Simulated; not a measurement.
# Geometry relaxation of LaHg$_{2}$ (part 1 of 2)

LaHg$_{2}$ (slab, 12 atoms in the cell), computed with DFT PBEsol, scalar-relativistic, plane waves, PAW, no spin polarisation.

It belongs to a series of runs on one base structure; here: (1 0 1) slab, atoms relaxed. Figures and captions count atoms from 1; the log counts them from 0 in places.

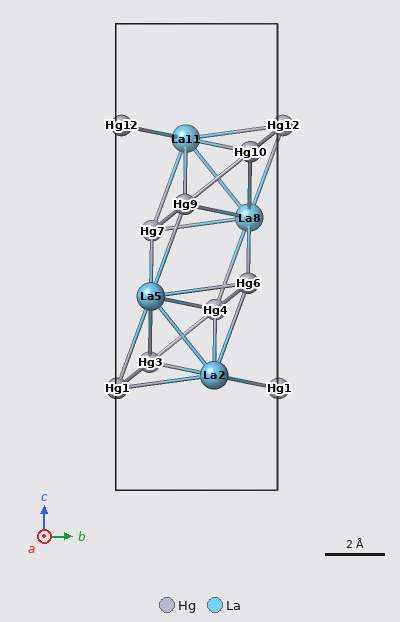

Figure 1. The structure as given in the input (ball-and-stick view of the cell of the calculation, with the vacuum cut short, along the a axis; atoms are numbered from 1 in the order of the input).

### Results in brief

| quantity | value |
| --- | --- |
| outcome | converged |
| electrons treated | 204 |
| free energy | −133993.5592 eV |
| work function, top face | 3.47 eV |
| work function, bottom face | 3.47 eV |
| Fermi energy | 5.003 eV |
| gap on the k-point mesh | none (metallic) |
| final volume | 668.20 Å³ |
| work function (upper face) | 3.47 eV |
| largest force (length of the vector) at the end | 0.018 eV/Å |
| hardware | 4 threads of Arm Neoverse V1, 24 GiB of memory available, shared host |
| wall time | 7.1 min (CPU time 28 min) |
| peak memory | 2.8 GiB |

### Remarks

The program warns: the k-point mesh lowers the symmetry that the run can use; the exchange-correlation potential is rough where the density is thin. Spin–orbit coupling is left out, which matters for Hg.

### Input file
```yaml
crystal:
  lattice:
    - [5.0032591709, 0.0, 0.0]
    - [-2.5016295854, 5.5555537829, 0.0]
    - [0.0, 0.0, 24.0394759035]
  atoms:
    - { symbol: Hg, position: [0.5034552603, 0.0069105207, 0.3119868349] }
    - { symbol: La, position: [0.8041463124, 0.6082926248, 0.3307881514] }
    - { symbol: Hg, position: [0.1048373645, 0.2096747289, 0.3495894679] }
    - { symbol: Hg, position: [0.3076015727, 0.6152031455, 0.424794734] }
    - { symbol: La, position: [0.6082926248, 0.2165852496, 0.4435960505] }
    - { symbol: Hg, position: [0.9089836769, 0.8179673538, 0.462397367] }
    - { symbol: Hg, position: [0.1117478852, 0.2234957703, 0.537602633] }
    - { symbol: La, position: [0.4124389372, 0.8248778744, 0.5564039495] }
    - { symbol: Hg, position: [0.7131299893, 0.4262599786, 0.575205266] }
    - { symbol: Hg, position: [0.9158941976, 0.8317883951, 0.6504105321] }
    - { symbol: La, position: [0.2165852496, 0.4331704993, 0.6692118486] }
    - { symbol: Hg, position: [0.5172763017, 0.0345526034, 0.6880131651] }
basis:
  ecutwfc: 420
kpoints:
  mp_grid: { grid: [8, 6, 1] }
hamiltonian:
  xc: pbesol
scf:
  occupations: { method: gaussian, width: 0.1 }
output:
  forces: true
  eigenvalues: true
  write_density: true
  write_potential: true
  elf: true
  volumetric_format: npy
relax:
  adjacent_minimum: "off"
  f_tol: 0.02
  max_steps: 60
efield:
  axis: 3
  dipole_correction: true
  ramp_width: 0.04
```

Command:
```bash
dft run input.yaml --threads 4 --pin off --max-ram 10240MiB --backend cpu --events-out ev --progress --plain --runs-dir out
```

### What the program printed
```
Warning: crystal.symmetry: narrowed to the stabiliser of the k-point mesh — unitary ops 2 → 1; excluded 1 operation that carries a point of the 8×6×1 mesh (shift [0, 0, 0]) off the mesh (the run samples exactly the mesh kpoints.mp_grid names, as under crystal.symmetry.detect: false, and its converged state has the mesh's symmetry, not the crystal's; ε∞, the Born charges and the force constants of a linear response (`dielectric:` by the response, `phonons.method: dfpt`) are averaged over those of the crystal's operations that the state keeps within a tolerance, where `mesh_tensors`, `unaveraged_element` or `gamma_mean_max_change_ev_ang2` stands beside them; a row that `dielectric.field_direction` solves alone is averaged likewise, with nothing beside; a Γ-centred mesh of equal divisions is mapped onto itself by every operation and keeps the whole group, as does a half-shifted one under kpoints.further_shifts: images)
Engine: dft, aarch64-unknown-linux-gnu
Pseudopotentials: kind: paw
Pseudopotential: Hg, paw, valence charge 20, recommended cutoff 420 eV (normal), Hg.paw
Pseudopotential: La, paw, valence charge 11, recommended cutoff 420 eV (normal), La.paw
Functional definition: PBEsol
  exchange = pbesol_x
  correlation = pbesol_c
Crystal: 12 atoms, lattice volume = 668.198 Å³
Basis set: ecut = 420 eV, 13047 PW (Γ), exchange–correlation on 72×90×324 points (8 copies of the dense FFT grid, shifted against one another)
Bands: 123, of which v1, the nominal top of the filled ones, is band 102 counted from 1 (101 counted from 0)
Symmetry: 1 space group operations
k-points: 26 of 48 (time reversal used)
Non-local potential: Hg, projectors of the file, l = 0: 3, l = 1: 2, l = 2: 2, l = 3: 1
Non-local potential: La, projectors of the file, l = 0: 3, l = 1: 2, l = 2: 2, l = 3: 3
PAW form: soft (Blöchl's): semilocal exchange-correlation on the pseudo side does not see the compensation charge
PAW frozen core: Hg, regenerated for the run's functional, and the local potential with it (the file was generated under x = pbe(κ = 0.804, μ = 0.2195149727645171), c = pbe(β = 0.06672455060314922))
PAW frozen core: La, regenerated for the run's functional, and the local potential with it (the file was generated under x = pbe(κ = 0.804, μ = 0.2195149727645171), c = pbe(β = 0.06672455060314922))
PAW one-centre angular grid: Hg, 590 points (default); XC on 64 Gauss nodes
PAW one-centre angular grid: La, 590 points (default); XC on 64 Gauss nodes
Initial density: superposition of atomic densities (neutral atoms: chi_scale 0, normalization atom), corrected by the library's trained network
Initial wavefunctions: pseudopotential atomic-orbital guess
Functional: x = pbesol(κ = 0.804, μ = 0.12345679012345678), c = pbesol(β = 0.046)
SCF iter   1: F=—  HF=-133993.407656 eV  |F-HF|=—  |Δ(HF+E_count)|=         —  Δρ=2.87e-3  dr2=1.44e-1  ethr=1.77e-3  p=0.000 e·Å  D=2.20e-12 V/Å  ΔV_dip=-0.00 eV  dr2_dipole=6.59e-8  V_vac-E_F(+/−)=3.66/3.66 eV  ⟨swp⟩=8.8  Hψ=14280  notcnv=0
efield: sawtooth ramp at fractional position 0.9800 (placed from the atoms, in the widest stretch of the axis that holds none; the zero of the levels goes with the place), width 0.0400; the density the first Hamiltonian is built on has a dipole p = 0.000 e·Å; the dipole correction subtracts the counter field D = 2.20e-12 V/Å, which shifts the + side's vacuum level by -0.00 eV against the − side's; the planar-averaged density in the ramp window peaks in size at 4.3e-5 e/Å³
preconditioner: auto → LDOS  [metal: Δε(μ)=0.025 eV  Ē_g=9.172 eV  σ=0.100 eV  W_gap=0.14  n_scr=118 (ndim 8)  ℏωp=16.5 eV  f_vac=0.499  D(μ)=11.18/eV (n_scr^D=70)  β→1.0]
SCF iter   2: F=—  HF=-133993.408512 eV  |F-HF|=—  |Δ(HF+E_count)|=   8.56e-4  Δρ=2.18e-3  dr2=4.41e-2  ethr=7.04e-5  p=-0.000 e·Å  D=-9.00e-7 V/Å  ΔV_dip=0.00 eV  dr2_dipole=1.38e-6  V_vac-E_F(+/−)=3.55/3.55 eV  ⟨swp⟩=3.1  Hψ=7601  notcnv=0  defer=362
SCF iter   3: F=—  HF=-133993.399353 eV  |F-HF|=—  |Δ(HF+E_count)|=   9.16e-3  Δρ=8.73e-4  dr2=8.84e-3  ethr=2.16e-5  p=0.000 e·Å  D=5.64e-7 V/Å  ΔV_dip=-0.00 eV  dr2_dipole=6.53e-9  V_vac-E_F(+/−)=3.55/3.55 eV  ⟨swp⟩=2.0  Hψ=5180  notcnv=0  defer=362
SCF iter   4: F=—  HF=-133993.398175 eV  |F-HF|=—  |Δ(HF+E_count)|=   1.18e-3  Δρ=2.42e-4  dr2=9.82e-4  ethr=4.34e-6  p=0.000 e·Å  D=1.57e-6 V/Å  ΔV_dip=-0.00 eV  dr2_dipole=4.32e-8  V_vac-E_F(+/−)=3.53/3.53 eV  ⟨swp⟩=2.0  Hψ=4686  notcnv=0  defer=108
SCF iter   5: F=—  HF=-133993.398021 eV  |F-HF|=—  |Δ(HF+E_count)|=   1.54e-4  Δρ=9.41e-5  dr2=8.89e-5  ethr=4.82e-7  p=0.000 e·Å  D=1.27e-6 V/Å  ΔV_dip=-0.00 eV  dr2_dipole=3.86e-9  V_vac-E_F(+/−)=3.52/3.52 eV  ⟨swp⟩=2.0  Hψ=5359  notcnv=0  defer=108
SCF iter   6: F=—  HF=-133993.398015 eV  |F-HF|=—  |Δ(HF+E_count)|=   6.87e-6  Δρ=2.76e-5  dr2=1.03e-5  ethr=4.36e-8  p=0.000 e·Å  D=3.86e-7 V/Å  ΔV_dip=-0.00 eV  dr2_dipole=1.97e-10  V_vac-E_F(+/−)=3.51/3.51 eV  ⟨swp⟩=2.0  Hψ=4962  notcnv=0  defer=108
SCF iter   7: F=-133993.398015 eV  HF=-133993.398015 eV  |F-HF|=1.91e-7  |Δ(HF+E_count)|=   5.77e-7  Δρ=1.18e-5  dr2=1.42e-6  ethr=4.90e-9  p=0.000 e·Å  D=1.67e-7 V/Å  ΔV_dip=-0.00 eV  dr2_dipole=2.22e-11  V_vac-E_F(+/−)=3.51/3.51 eV  ⟨swp⟩=25.7  Hψ=38097  notcnv=0
SCF 1 converged in 7 iterations: F = -133993.398015 eV  dr2 = 1.42e-6
  greatest PAW one-centre occupation: 1.000 electrons in one spin orbital (limit 2), on the Hg atom at site 6 (counted from 0), in its partial waves of l = 0
relax step   1: F+E_penalty+E_count = -133993.39801502 eV  Δ(F+E_penalty+E_count) = +0.000e0 eV  max|allowed force component| = 5.740e-1 eV/Å  Δτ_max = 0.0000 Å  (7 SCF iters, dr2 threshold 1.00e-5 eV, accepted)
Initial density: handed on by an earlier stage of this run
Initial wavefunctions: those handed on with the density
iter 1 solved again at ethr=4.73e-5 eV; its pass at ethr=3.10e-3 eV (dr2=9.66e-2 eV) is discarded
SCF iter   1: F=—  HF=-133993.574540 eV  |F-HF|=—  |Δ(HF+E_count)|=         —  Δρ=2.99e-3  dr2=1.02e-1  ethr=4.73e-5  p=0.000 e·Å  D=1.67e-7 V/Å  ΔV_dip=-0.00 eV  dr2_dipole=1.69e-11  V_vac-E_F(+/−)=3.53/3.53 eV  ⟨swp⟩=2.2  Hψ=11723  notcnv=0  defer=49
efield: sawtooth ramp at fractional position 0.9800 (handed on by an earlier solve), width 0.0400; the density the first Hamiltonian is built on has a dipole p = 0.000 e·Å; the dipole correction subtracts the counter field D = 1.67e-7 V/Å, which shifts the + side's vacuum level by -0.00 eV against the − side's; the planar-averaged density in the ramp window peaks in size at 9.4e-6 e/Å³
preconditioner: auto → LDOS  [metal: Δε(μ)=0.008 eV  Ē_g=9.212 eV  σ=0.100 eV  W_gap=0.04  n_scr=118 (ndim 8)  ℏωp=16.5 eV  f_vac=0.507  D(μ)=12.03/eV (n_scr^D=70)  β→1.0]
SCF iter   2: F=—  HF=-133993.558982 eV  |F-HF|=—  |Δ(HF+E_count)|=   1.56e-2  Δρ=2.00e-3  dr2=3.71e-2  ethr=4.73e-5  p=-0.000 e·Å  D=-1.50e-6 V/Å  ΔV_dip=0.00 eV  dr2_dipole=1.48e-8  V_vac-E_F(+/−)=3.52/3.52 eV  ⟨swp⟩=2.5  Hψ=5306  notcnv=0  defer=65
SCF iter   3: F=—  HF=-133993.551288 eV  |F-HF|=—  |Δ(HF+E_count)|=   7.69e-3  Δρ=7.24e-4  dr2=5.09e-3  ethr=1.82e-5  p=-0.000 e·Å  D=-1.39e-6 V/Å  ΔV_dip=0.00 eV  dr2_dipole=5.14e-8  V_vac-E_F(+/−)=3.51/3.51 eV  ⟨swp⟩=2.0  Hψ=5105  notcnv=0  defer=55
SCF iter   4: F=—  HF=-133993.550754 eV  |F-HF|=—  |Δ(HF+E_count)|=   5.33e-4  Δρ=2.06e-4  dr2=5.23e-4  ethr=2.49e-6  p=-0.000 e·Å  D=-6.75e-7 V/Å  ΔV_dip=0.00 eV  dr2_dipole=1.74e-9  V_vac-E_F(+/−)=3.50/3.50 eV  ⟨swp⟩=2.0  Hψ=5206  notcnv=0  defer=173
SCF iter   5: F=—  HF=-133993.550678 eV  |F-HF|=—  |Δ(HF+E_count)|=   7.69e-5  Δρ=6.73e-5  dr2=4.63e-5  ethr=2.57e-7  p=-0.000 e·Å  D=-4.40e-7 V/Å  ΔV_dip=0.00 eV  dr2_dipole=1.02e-11  V_vac-E_F(+/−)=3.50/3.50 eV  ⟨swp⟩=2.0  Hψ=5451  notcnv=0  defer=173
SCF iter   6: F=-133993.550680 eV  HF=-133993.550682 eV  |F-HF|=1.62e-6  |Δ(HF+E_count)|=   4.45e-6  Δρ=2.11e-5  dr2=6.49e-6  ethr=1.01e-8  p=-0.000 e·Å  D=-2.02e-7 V/Å  ΔV_dip=0.00 eV  dr2_dipole=7.31e-12  V_vac-E_F(+/−)=3.50/3.50 eV  ⟨swp⟩=25.5  Hψ=39564  notcnv=0
SCF 2 converged in 6 iterations: F = -133993.550680 eV  dr2 = 6.49e-6
relax step   2: F+E_penalty+E_count = -133993.55068037 eV  Δ(F+E_penalty+E_count) = -1.527e-1 eV  max|allowed force component| = 8.656e-2 eV/Å  Δτ_max = 0.1660 Å  (6 SCF iters, dr2 threshold 2.06e-5 eV, accepted)
SCF iter   1: F=—  HF=-133993.560932 eV  |F-HF|=—  |Δ(HF+E_count)|=         —  Δρ=1.34e-3  dr2=5.05e-2  ethr=4.93e-5  p=-0.000 e·Å  D=-2.02e-7 V/Å  ΔV_dip=0.00 eV  dr2_dipole=3.96e-12  V_vac-E_F(+/−)=3.49/3.49 eV  ⟨swp⟩=5.0  Hψ=6875  notcnv=0  defer=361
efield: sawtooth ramp at fractional position 0.9800 (handed on by an earlier solve), width 0.0400; the density the first Hamiltonian is built on has a dipole p = -0.000 e·Å; the dipole correction subtracts the counter field D = -2.02e-7 V/Å, which shifts the + side's vacuum level by +0.00 eV against the − side's; the planar-averaged density in the ramp window peaks in size at 6.6e-6 e/Å³
preconditioner: auto → LDOS  [metal: Δε(μ)=0.010 eV  Ē_g=9.233 eV  σ=0.100 eV  W_gap=0.06  n_scr=118 (ndim 8)  ℏωp=16.5 eV  f_vac=0.507  D(μ)=12.19/eV (n_scr^D=70)  β→1.0]
SCF iter   2: F=—  HF=-133993.558220 eV  |F-HF|=—  |Δ(HF+E_count)|=   2.71e-3  Δρ=7.94e-4  dr2=1.08e-2  ethr=2.47e-5  p=-0.000 e·Å  D=-5.90e-7 V/Å  ΔV_dip=0.00 eV  dr2_dipole=5.75e-8  V_vac-E_F(+/−)=3.49/3.49 eV  ⟨swp⟩=2.0  Hψ=4972  notcnv=0  defer=358
SCF iter   3: F=—  HF=-133993.557035 eV  |F-HF|=—  |Δ(HF+E_count)|=   1.18e-3  Δρ=4.81e-4  dr2=2.47e-3  ethr=5.28e-6  p=0.000 e·Å  D=7.83e-7 V/Å  ΔV_dip=-0.00 eV  dr2_dipole=8.29e-9  V_vac-E_F(+/−)=3.48/3.48 eV  ⟨swp⟩=2.0  Hψ=5040  notcnv=0  defer=358
SCF iter   4: F=—  HF=-133993.556449 eV  |F-HF|=—  |Δ(HF+E_count)|=   5.86e-4  Δρ=1.14e-4  dr2=1.74e-4  ethr=1.21e-6  p=0.000 e·Å  D=1.21e-6 V/Å  ΔV_dip=-0.00 eV  dr2_dipole=6.11e-9  V_vac-E_F(+/−)=3.48/3.48 eV  ⟨swp⟩=2.0  Hψ=4780  notcnv=0  defer=358
SCF iter   5: F=—  HF=-133993.556932 eV  |F-HF|=—  |Δ(HF+E_count)|=   4.83e-4  Δρ=6.40e-5  dr2=4.48e-5  ethr=8.51e-8  p=0.000 e·Å  D=3.27e-7 V/Å  ΔV_dip=-0.00 eV  dr2_dipole=7.07e-10  V_vac-E_F(+/−)=3.47/3.47 eV  ⟨swp⟩=2.0  Hψ=5536  notcnv=0  defer=358
SCF iter   6: F=—  HF=-133993.556930 eV  |F-HF|=—  |Δ(HF+E_count)|=   2.33e-6  Δρ=1.87e-5  dr2=4.51e-6  ethr=2.19e-8  p=0.000 e·Å  D=2.48e-7 V/Å  ΔV_dip=-0.00 eV  dr2_dipole=2.69e-10  V_vac-E_F(+/−)=3.47/3.47 eV  ⟨swp⟩=2.0  Hψ=4860  notcnv=0  defer=358
SCF iter   7: F=—  HF=-133993.556930 eV  |F-HF|=—  |Δ(HF+E_count)|=   1.72e-7  Δρ=7.30e-6  dr2=7.22e-7  ethr=2.21e-9  p=0.000 e·Å  D=9.41e-8 V/Å  ΔV_dip=-0.00 eV  dr2_dipole=1.46e-11  V_vac-E_F(+/−)=3.47/3.47 eV  ⟨swp⟩=2.4  Hψ=4787  notcnv=0  defer=358
iter 8 did not close the SCF: its close was put off until two iterations running show no level that it waits for move by more than its bar (scf_convergence_deferred on its scf_iter line)
SCF iter   8: F=-133993.556930 eV  HF=-133993.556930 eV  |F-HF|=1.12e-8  |Δ(HF+E_count)|=   5.75e-8  Δρ=2.27e-6  dr2=5.50e-8  ethr=2.30e-10  p=0.000 e·Å  D=1.31e-7 V/Å  ΔV_dip=-0.00 eV  dr2_dipole=1.26e-11  V_vac-E_F(+/−)=3.47/3.47 eV  ⟨swp⟩=22.8  Hψ=31109  notcnv=0
iter 9 did not close the SCF: its close was put off until two iterations running show no level that it waits for move by more than its bar (scf_convergence_deferred on its scf_iter line)
SCF iter   9: F=-133993.556930 eV  HF=-133993.556930 eV  |F-HF|=4.95e-10  |Δ(HF+E_count)|=   3.34e-8  Δρ=7.88e-7  dr2=5.55e-9  ethr=2.69e-11  p=0.000 e·Å  D=1.89e-7 V/Å  ΔV_dip=-0.00 eV  dr2_dipole=5.85e-13  V_vac-E_F(+/−)=3.47/3.47 eV  ⟨swp⟩=8.7  Hψ=23213  notcnv=0
SCF iter  10: F=-133993.556930 eV  HF=-133993.556930 eV  |F-HF|=1.63e-9  |Δ(HF+E_count)|=   2.47e-9  Δρ=3.97e-7  dr2=1.49e-9  ethr=2.72e-12  p=0.000 e·Å  D=2.36e-7 V/Å  ΔV_dip=-0.00 eV  dr2_dipole=7.79e-13  V_vac-E_F(+/−)=3.47/3.47 eV  ⟨swp⟩=7.7  Hψ=22093  notcnv=0
SCF 3 converged in 10 iterations: F = -133993.556930 eV  dr2 = 1.49e-9
relax step   3: F+E_penalty+E_count = -133993.55693000 eV  Δ(F+E_penalty+E_count) = -6.250e-3 eV  max|allowed force component| = 5.746e-2 eV/Å  Δτ_max = 0.0399 Å  (10 SCF iters, dr2 threshold 4.68e-7 eV, accepted)
SCF iter   1: F=—  HF=-133993.559849 eV  |F-HF|=—  |Δ(HF+E_count)|=         —  Δρ=7.21e-4  dr2=4.99e-3  ethr=8.30e-5  p=0.000 e·Å  D=2.36e-7 V/Å  ΔV_dip=-0.00 eV  dr2_dipole=5.21e-11  V_vac-E_F(+/−)=3.47/3.47 eV  ⟨swp⟩=4.0  Hψ=6022  notcnv=0  defer=329
efield: sawtooth ramp at fractional position 0.9800 (handed on by an earlier solve), width 0.0400; the density the first Hamiltonian is built on has a dipole p = 0.000 e·Å; the dipole correction subtracts the counter field D = 2.36e-7 V/Å, which shifts the + side's vacuum level by -0.00 eV against the − side's; the planar-averaged density in the ramp window peaks in size at 6.0e-6 e/Å³
preconditioner: auto → LDOS  [metal: Δε(μ)=0.008 eV  Ē_g=9.242 eV  σ=0.100 eV  W_gap=0.05  n_scr=118 (ndim 8)  ℏωp=16.5 eV  f_vac=0.507  D(μ)=12.17/eV (n_scr^D=70)  β→1.0]
SCF iter   2: F=—  HF=-133993.559729 eV  |F-HF|=—  |Δ(HF+E_count)|=   1.21e-4  Δρ=5.63e-4  dr2=3.87e-3  ethr=2.45e-6  p=0.000 e·Å  D=8.34e-7 V/Å  ΔV_dip=-0.00 eV  dr2_dipole=9.51e-10  V_vac-E_F(+/−)=3.47/3.47 eV  ⟨swp⟩=2.7  Hψ=6266  notcnv=0  defer=335
SCF iter   3: F=—  HF=-133993.558706 eV  |F-HF|=—  |Δ(HF+E_count)|=   1.02e-3  Δρ=8.00e-5  dr2=1.15e-4  ethr=1.90e-6  p=0.000 e·Å  D=1.03e-7 V/Å  ΔV_dip=-0.00 eV  dr2_dipole=3.97e-11  V_vac-E_F(+/−)=3.47/3.47 eV  ⟨swp⟩=2.1  Hψ=5023  notcnv=0  defer=335
SCF iter   4: F=—  HF=-133993.558696 eV  |F-HF|=—  |Δ(HF+E_count)|=   9.79e-6  Δρ=4.14e-5  dr2=1.80e-5  ethr=5.64e-8  p=0.000 e·Å  D=7.88e-9 V/Å  ΔV_dip=-0.00 eV  dr2_dipole=1.43e-10  V_vac-E_F(+/−)=3.47/3.47 eV  ⟨swp⟩=2.1  Hψ=5516  notcnv=0  defer=335
SCF iter   5: F=—  HF=-133993.559158 eV  |F-HF|=—  |Δ(HF+E_count)|=   4.62e-4  Δρ=1.30e-5  dr2=1.39e-6  ethr=8.81e-9  p=-0.000 e·Å  D=-8.16e-8 V/Å  ΔV_dip=0.00 eV  dr2_dipole=1.18e-11  V_vac-E_F(+/−)=3.47/3.47 eV  ⟨swp⟩=2.0  Hψ=5226  notcnv=0  defer=335
SCF iter   6: F=—  HF=-133993.559158 eV  |F-HF|=—  |Δ(HF+E_count)|=   1.70e-7  Δρ=4.89e-6  dr2=3.16e-7  ethr=6.84e-10  p=-0.000 e·Å  D=-4.17e-8 V/Å  ΔV_dip=0.00 eV  dr2_dipole=1.52e-11  V_vac-E_F(+/−)=3.47/3.47 eV  ⟨swp⟩=2.1  Hψ=5203  notcnv=0  defer=335
SCF iter   7: F=-133993.559158 eV  HF=-133993.559158 eV  |F-HF|=2.04e-8  |Δ(HF+E_count)|=   2.05e-8  Δρ=1.92e-6  dr2=4.84e-8  ethr=4.90e-11  p=-0.000 e·Å  D=-5.14e-8 V/Å  ΔV_dip=0.00 eV  dr2_dipole=1.02e-12  V_vac-E_F(+/−)=3.47/3.47 eV  ⟨swp⟩=20.9  Hψ=30020  notcnv=0
SCF 4 converged in 7 iterations: F = -133993.559158 eV  dr2 = 4.84e-8
relax step   4: F+E_penalty+E_count = -133993.55915815 eV  Δ(F+E_penalty+E_count) = -2.228e-3 eV  max|allowed force component| = 1.515e-2 eV/Å  Δτ_max = 0.0264 Å  (7 SCF iters, accepted)
```

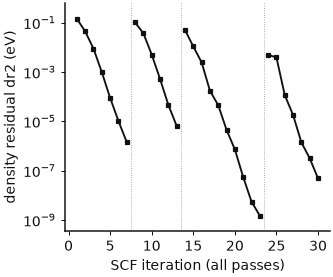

Figure 2. Convergence of the self-consistent field: density residual dr2 against the SCF iteration. The dotted lines part the SCF passes of the relaxation: geometry steps, rejected trials and re-solves on a re-selected basis. The passes take 7, 6, 10 and 7 iterations.

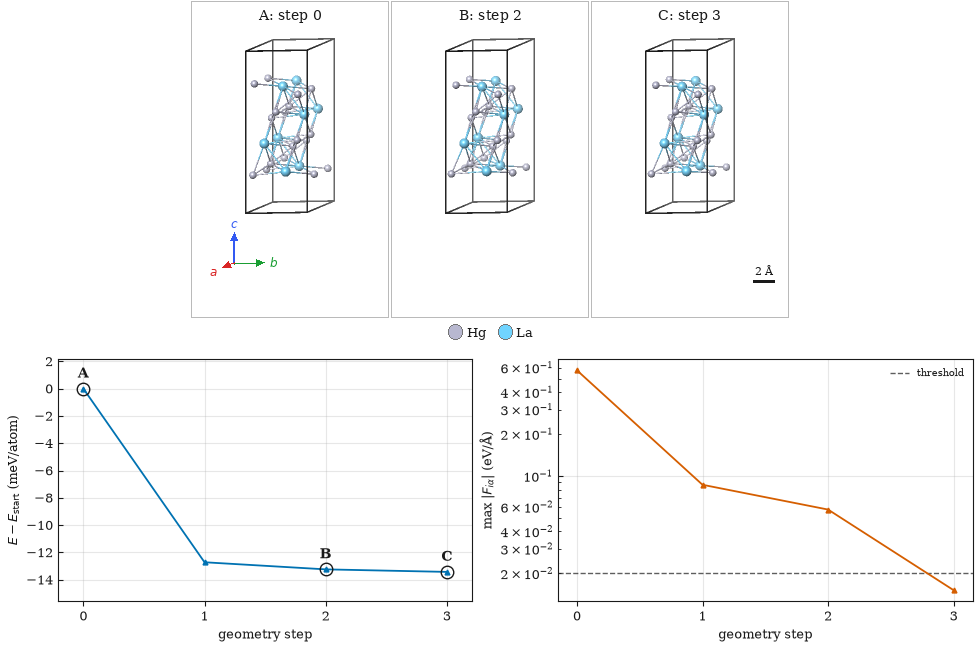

Figure 3. Frames of the relaxation (ball-and-stick view of the 2 × 1 repeat of the cell, with the vacuum cut short, seen slightly off an axis) above the curves, on which the letters mark them (the first geometry is step 0 here and step 1 in the log).

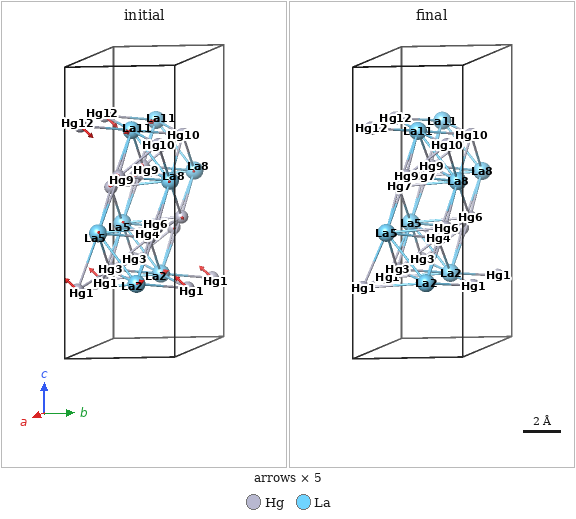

Figure 4. Before (left) and after (right) the relaxation, at one scale (ball-and-stick view of the 2 × 1 repeat of the cell, with the vacuum cut short, seen slightly off an axis). The red arrows give the displacements, magnified 5 times. The largest moves, 0.20 Å, are those of Hg1 and Hg12. By element the largest moves are Hg 0.20 Å, La 0.10 Å. The cell stays as it was. Among the contacts that change: Hg1–La2 3.371 → 3.602 Å, Hg10–La11 3.371 → 3.261 Å, Hg7–La11 3.371 → 3.277 Å, Hg9–La11 3.371 → 3.322 Å. Among the angles that change: La11–Hg12–La11 95.8° → 102.6°, Hg10–Hg12–La11 149.0° → 155.2°, La11–Hg12–La11 129.3° → 126.9°. The energy falls by 13.4 meV per atom in 3 geometry steps. Largest force component: 0.57 eV/Å at the start, 0.015 eV/Å at the end. (Atoms are counted from 1 in the order of the input.)
